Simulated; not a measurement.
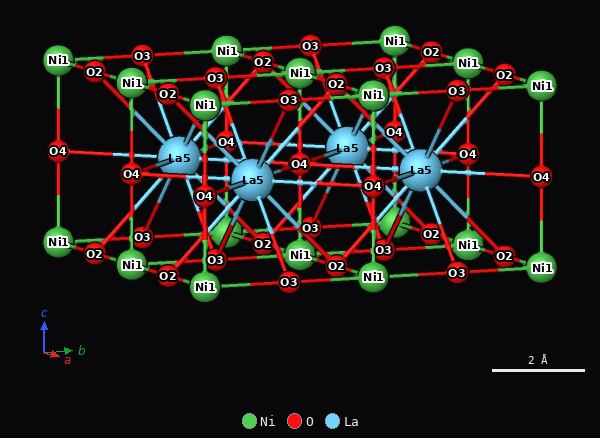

Fig. 1: The input geometry of run A (ball-and-stick view of the cell of the calculation, repeated 2 × 2 × 1, seen slightly off an axis; atoms are numbered from 1 in the order of the input).

## Two runs on LaNiO3

System: LaNiO3 (5 atoms in the cell).
Method of run A: DFT, r2SCAN, plane waves, PAW, Ueff = 6 eV on Ni d, spin-polarised.

The structure is a generated one, with these elements put on the sites of a known structure type; it need not be a known phase. Text and figures count atoms from 1; the logs count them from 0 in places.

## Input, run A
```yaml
crystal:
  lattice:
    - [4.00470943, 0.0, 0.0]
    - [0.0, 4.00470943, 0.0]
    - [0.0, 0.0, 4.00470943]
  atoms:
    - { symbol: Ni, position: [0.0, 0.0, 0.0], spin: 1.3 }
    - { symbol: O, position: [0.5, 0.0, 0.0] }
    - { symbol: O, position: [0.0, 0.5, 0.0] }
    - { symbol: O, position: [0.0, 0.0, 0.5] }
    - { symbol: La, position: [0.5, 0.5, 0.5] }
kpoints:
  mp_grid: { grid: [5, 5, 5], shift: [0, 0, 0] }
magnetization:
  spin_polarized: true
scf:
  occupations: { method: fermi_dirac, width: 0.0543 }
hamiltonian:
  pseudopotentials: { kind: paw }
  xc: r2scan
  hubbard: { sites: [{ species: Ni, l: d, u_eff: 6.0 }], double_counting: fll }
basis:
  ecutwfc: 500
output:
  forces: true
  stress: true
  eigenvalues: true
```

Launched with:
```bash
dft run input.yaml --threads 1 --pin off --max-ram 2560MiB --backend cpu --events-out ev --progress --plain --runs-dir out
```

Hardware: 1 thread of an x86-64 CPU, shared host.

## Output, shortened to warnings, some set-up lines, iterations and results (run A)
```
Basis set: ecut = 500 eV, 1647 PW (Γ), exchange–correlation on 120×120×120 points (64 copies of the dense FFT grid, shifted against one another)
Symmetry: 48 space group operations
k-points: 10 of 125
Initial density: superposition of atomic densities (chi_scale 0.1, normalization cell, long waves kept (reshape's long-wave potential 0.00 eV rms))
[...]
SCF iter   1: F=—  HF=-13818.058107 eV  |F-HF|=—  |Δ(HF+E_count)|=         —  Δρ=1.80e-1 (↑7.97e-2 ↓1.80e-1)  dr2=3.10e1  dr2_τ=6.82e-2  dr2_m=1.89e0  M=0.290 μB ∫|m|=0.331 …
SCF iter   2: F=—  HF=-13815.448018 eV  |F-HF|=—  |Δ(HF+E_count)|=    2.61e0  Δρ=6.73e-2 (↑3.33e-2 ↓6.73e-2)  dr2=2.63e0  dr2_τ=1.23e-1  dr2_m=2.44e-1  M=1.195 μB ∫|m|=1.219 …
SCF iter   3: F=—  HF=-13815.927690 eV  |F-HF|=—  |Δ(HF+E_count)|=   4.80e-1  Δρ=3.04e-2 (↑2.36e-2 ↓3.04e-2)  dr2=4.72e-1  dr2_τ=1.32e-2  dr2_m=2.25e-2  M=1.000 μB ∫|m|=1.288 …
SCF iter   4: F=—  HF=-13816.715704 eV  |F-HF|=—  |Δ(HF+E_count)|=   7.88e-1  Δρ=1.51e-2 (↑1.51e-2 ↓1.30e-2)  dr2=1.10e-1  dr2_τ=3.49e-3  dr2_m=3.71e-2  M=1.000 μB ∫|m|=1.480 …
SCF iter   5: F=—  HF=-13817.174451 eV  |F-HF|=—  |Δ(HF+E_count)|=   4.59e-1  Δρ=1.23e-2 (↑3.33e-3 ↓1.23e-2)  dr2=8.23e-2  dr2_τ=9.10e-4  dr2_m=2.73e-2  M=1.000 μB ∫|m|=1.667 …
[... 12 lines ...]
SCF iter  18: F=—  HF=-13817.989347 eV  |F-HF|=—  |Δ(HF+E_count)|=         —  Δρ=2.59e-5 (↑2.59e-5 ↓2.42e-5)  dr2=7.01e-7  dr2_τ=1.17e-8  dr2_m=1.53e-8  M=1.000 μB ∫|m|=2.309 …
SCF iter  19: F=—  HF=-13817.989347 eV  |F-HF|=—  |Δ(HF+E_count)|=   2.11e-7  Δρ=1.91e-5 (↑1.91e-5 ↓1.81e-5)  dr2=4.32e-7  dr2_τ=6.65e-9  dr2_m=1.89e-9  M=1.000 μB ∫|m|=2.309 …
SCF iter  20: F=—  HF=-13817.989347 eV  |F-HF|=—  |Δ(HF+E_count)|=   3.14e-7  Δρ=8.04e-6 (↑7.73e-6 ↓8.04e-6)  dr2=1.28e-7  dr2_τ=1.18e-9  dr2_m=4.60e-10  M=1.000 μB …
SCF iter  21: F=-13817.989347 eV  HF=-13817.989347 eV  |F-HF|=2.56e-9  |Δ(HF+E_count)|=   6.27e-8  Δρ=2.28e-6 (↑2.22e-6 ↓2.28e-6)  dr2=1.74e-8  dr2_τ=1.32e-10  dr2_m=1.05e-10 …
SCF 1 converged in 21 iterations: F = -13817.989347 eV  dr2 = 1.74e-8
this state was not tested for a lower state beside it, because the mixer in use, unlike msr1, does not test its closes by its own steps (another_mixer; see scf.mixing.algorithm and scf.lower_state_search)
SCF converged after 21 iterations
Magnetization: 1.0000 μB (24.0000 up, 23.0000 down)
Absolute magnetization: 2.3073 μB (∫|ρ↑−ρ↓|, with the PAW one-centre terms)
Spin contamination: 0.4965 ħ² per cell (⟨S²⟩ above its minimum at these occupations)
Per-site moments (μB) at R_I (Å): [(1.537066852302001, 0.8259713199375001), (-0.20500241086757048, 0.8259713199375001), (-0.20500241086756985, 0.8259713199375001), (-0.20500241086757004, 0.8259713199375001), (0.015078732996522468, 1.1680998427868194)]
Free energy (F): -13817.989347 eV
Harris-Foulkes:  -13817.989347 eV  (|F-HF|=2.56e-9)
Internal energy: -13817.980231 eV  (E = F + TS)
E sigma→0 (E₀):  -13817.984789 eV
Entropy (-TS):   -0.009116 eV (-1.823 meV/atom)
Fermi energy:    10.429437 eV
--- Per-component energies (eV) ---
  E_band       = -463.846214
  E_kinetic    = 982.812146
  E_local      = -6072.353826  (includes V_loc(G=0)·N_el)
  E_nonlocal   = 876.767820
  E_hartree    = 2523.493521
  E_xc         = -427.910053
  E_vxc        = -588.565526  (∫ρ·V_xc dr)
  E_hubbard    = 1.153184  (on-site DFT+U / exact-exchange correction)
  E_vhub       = -22.029798  (the Hubbard potential's part of the band-sum identity)
  E_paw        = -7557.133375  (= ΣΔE_a)
  E_vpaw       = -723.804779  (= ΣTr[D̂ρ^β])
  E_aug_tail   = 0.003061  (compensation charges beyond the density's cutoff)
  E_vtau       = 36.334373  (kinetic-family band-sum trace: ∫τ·v_τ [+ j·A + Jᵃ·Aᵃ] dr)
  E_ewald      = -4144.485331
  E_core_change = -0.327379  (= ΣΔE_core)
  E_smearing   = -0.009116  (= −TS)
  E_closure    = -0.000000  (closes the sum)
  Σ components = -13817.989347   (vs F -13817.989347, Δ=0.00e0)
--- Forces (eV/Å), atoms counted from 1 ---
  atom   1  Ni    -0.00000000     0.00000000     0.00000000
  atom   2  O      0.00000000    -0.00000000     0.00000000
  atom   3  O      0.00000000     0.00000000     0.00000000
  atom   4  O      0.00000000    -0.00000000     0.00000000
  atom   5  La     0.00000000     0.00000000     0.00000000
  max |Σ_I F_I| component: 2.10e-29 eV/Å
--- Stress (GPa, compression-positive) ---
      -14.997470       0.000000      -0.000000
        0.000000     -14.997470       0.000000
        0.000000       0.000000     -14.997470
  P = ⅓ Tr σ = -14.9975 GPa (-149.975 kbar)
Occupation matrices written to [file]
```

The input of run B differs as follows (lines with − go, lines with + come):
```diff
-  hubbard: { sites: [{ species: Ni, l: d, u_eff: 6.0 }], double_counting: fll }
+  hubbard:
+    sites: [{ species: Ni, l: d, u_eff: 2.31 }]
+    projectors: all-electron-ortho-atomic
+  write_density: true
+  write_potential: true
+  elf: true
+  volumetric_format: npy
```

How does run B compare with run A?

The total energies belong to different models, so their difference says nothing on which is more stable or more accurate. The pressure goes from −15.00 to −18.52 GPa.

## Output, shortened to warnings, some set-up lines, iterations and results (run B)
```
Basis set: ecut = 500 eV, 1647 PW (Γ), exchange–correlation on 120×120×120 points (64 copies of the dense FFT grid, shifted against one another)
Symmetry: 48 space group operations
k-points: 10 of 125
Initial density: superposition of atomic densities (chi_scale 0.1, normalization cell, long waves kept (reshape's long-wave potential 0.00 eV rms))
[...]
SCF iter   1: F=—  HF=-13819.585629 eV  |F-HF|=—  |Δ(HF+E_count)|=         —  Δρ=1.68e-1 (↑7.25e-2 ↓1.68e-1)  dr2=2.54e1  dr2_τ=5.76e-2  dr2_m=1.86e0  M=0.201 μB ∫|m|=0.377 …
SCF iter   2: F=—  HF=-13817.828248 eV  |F-HF|=—  |Δ(HF+E_count)|=    1.76e0  Δρ=6.22e-2 (↑4.38e-2 ↓6.22e-2)  dr2=3.25e0  dr2_τ=1.11e-1  dr2_m=9.61e-2  M=1.011 μB ∫|m|=1.043 …
SCF iter   3: F=—  HF=-13817.862819 eV  |F-HF|=—  |Δ(HF+E_count)|=   3.46e-2  Δρ=2.94e-2 (↑2.31e-2 ↓2.94e-2)  dr2=4.70e-1  dr2_τ=1.53e-2  dr2_m=1.12e-2  M=0.950 μB ∫|m|=1.088 …
SCF iter   4: F=—  HF=-13818.325686 eV  |F-HF|=—  |Δ(HF+E_count)|=   4.63e-1  Δρ=1.55e-2 (↑1.55e-2 ↓1.05e-2)  dr2=1.44e-1  dr2_τ=3.20e-3  dr2_m=2.14e-2  M=0.990 μB ∫|m|=1.192 …
SCF iter   5: F=—  HF=-13818.533959 eV  |F-HF|=—  |Δ(HF+E_count)|=   2.08e-1  Δρ=1.05e-2 (↑2.40e-3 ↓1.05e-2)  dr2=7.85e-2  dr2_τ=8.33e-4  dr2_m=1.57e-2  M=1.000 μB ∫|m|=1.315 …
[... 13 lines ...]
SCF iter  19: F=—  HF=-13818.849175 eV  |F-HF|=—  |Δ(HF+E_count)|=         —  Δρ=5.27e-5 (↑5.27e-5 ↓5.17e-5)  dr2=3.95e-6  dr2_τ=1.94e-8  dr2_m=5.18e-9  M=1.000 μB ∫|m|=1.807 …
SCF iter  20: F=—  HF=-13818.849175 eV  |F-HF|=—  |Δ(HF+E_count)|=   5.05e-7  Δρ=4.16e-5 (↑3.49e-5 ↓4.16e-5)  dr2=2.20e-6  dr2_τ=1.77e-8  dr2_m=1.23e-8  M=1.000 μB ∫|m|=1.807 …
SCF iter  21: F=—  HF=-13818.849176 eV  |F-HF|=—  |Δ(HF+E_count)|=   3.25e-7  Δρ=1.10e-5 (↑1.10e-5 ↓7.86e-6)  dr2=1.49e-7  dr2_τ=2.34e-9  dr2_m=1.20e-8  M=1.000 μB ∫|m|=1.806 …
SCF iter  22: F=-13818.849176 eV  HF=-13818.849176 eV  |F-HF|=9.19e-8  |Δ(HF+E_count)|=   9.07e-8  Δρ=7.29e-6 (↑7.29e-6 ↓5.53e-6)  dr2=8.94e-8  dr2_τ=6.90e-10  dr2_m=1.55e-9  …
SCF 1 converged in 22 iterations: F = -13818.849176 eV  dr2 = 8.94e-8
this state was not tested for a lower state beside it, because the mixer in use, unlike msr1, does not test its closes by its own steps (another_mixer; see scf.mixing.algorithm and scf.lower_state_search)
SCF converged after 22 iterations
Magnetization: 1.0000 μB (24.0000 up, 23.0000 down)
Absolute magnetization: 1.8053 μB (∫|ρ↑−ρ↓|, with the PAW one-centre terms)
Spin contamination: 0.2658 ħ² per cell (⟨S²⟩ above its minimum at these occupations)
Per-site moments (μB) at R_I (Å): [(1.3187790770021222, 0.8259713199375001), (-0.12542325882404837, 0.8259713199375001), (-0.12542325882404814, 0.8259713199375001), (-0.12542325882404828, 0.8259713199375001), (0.008194403464563635, 1.1680998427868194)]
Free energy (F): -13818.849176 eV
Harris-Foulkes:  -13818.849176 eV  (|F-HF|=9.19e-8)
Internal energy: -13818.834556 eV  (E = F + TS)
E sigma→0 (E₀):  -13818.841866 eV
Entropy (-TS):   -0.014620 eV (-2.924 meV/atom)
Fermi energy:    10.555498 eV
--- Per-component energies (eV) ---
  E_band       = -451.530814
  E_kinetic    = 982.642960
  E_local      = -6070.552373  (includes V_loc(G=0)·N_el)
  E_nonlocal   = 875.318854
  E_hartree    = 2522.255488
  E_xc         = -427.906127
  E_vxc        = -588.567751  (∫ρ·V_xc dr)
  E_hubbard    = 0.646733  (on-site DFT+U / exact-exchange correction)
  E_vhub       = -8.111682  (the Hubbard potential's part of the band-sum identity)
  E_paw        = -7556.430439  (= ΣΔE_a)
  E_vpaw       = -723.120343  (= ΣTr[D̂ρ^β])
  E_aug_tail   = 0.003059  (compensation charges beyond the density's cutoff)
  E_vtau       = 36.331196  (kinetic-family band-sum trace: ∫τ·v_τ [+ j·A + Jᵃ·Aᵃ] dr)
  E_ewald      = -4144.485331
  E_core_change = -0.327379  (= ΣΔE_core)
  E_smearing   = -0.014620  (= −TS)
  E_closure    = 0.000000  (closes the sum)
  Σ components = -13818.849176   (vs F -13818.849176, Δ=0.00e0)
--- Forces (eV/Å), atoms counted from 1 ---
  atom   1  Ni    -0.00000000    -0.00000000    -0.00000000
  atom   2  O      0.00000000    -0.00000000    -0.00000000
  atom   3  O      0.00000000    -0.00000000    -0.00000000
  atom   4  O      0.00000000     0.00000000     0.00000000
  atom   5  La     0.00000000     0.00000000     0.00000000
  max |Σ_I F_I| component: 2.76e-29 eV/Å
--- Stress (GPa, compression-positive) ---
      -18.516297      -0.000000       0.000000
        0.000000     -18.516297       0.000000
        0.000000      -0.000000     -18.516297
  P = ⅓ Tr σ = -18.5163 GPa (-185.163 kbar)
Occupation matrices written to [file]
```

## The two runs side by side

```csv
quantity,run A,run B
outcome,converged,converged
free energy per atom (eV),−2763.5979,−2763.7698
"energy per atom, smearing taken to zero (eV)",−2763.5970,−2763.7684
net moment of the cell (μB),1.00,1.00
absolute moment of the cell (μB),2.31,1.81
pressure (GPa),−15.00,−18.52
largest force (eV/Å),0.000,0.000
irreducible k-points,10,10
plane waves at Γ,1647,1647
wall time (shared host),11 s,12 s
```

For both runs: Warnings: no lower state was ruled out. For run A: The cell is under a tension of 15.0 GPa at this level, so it is not at its volume of zero pressure. For run B: The cell is under a tension of 18.5 GPa at this level, so it is not at its volume of zero pressure.
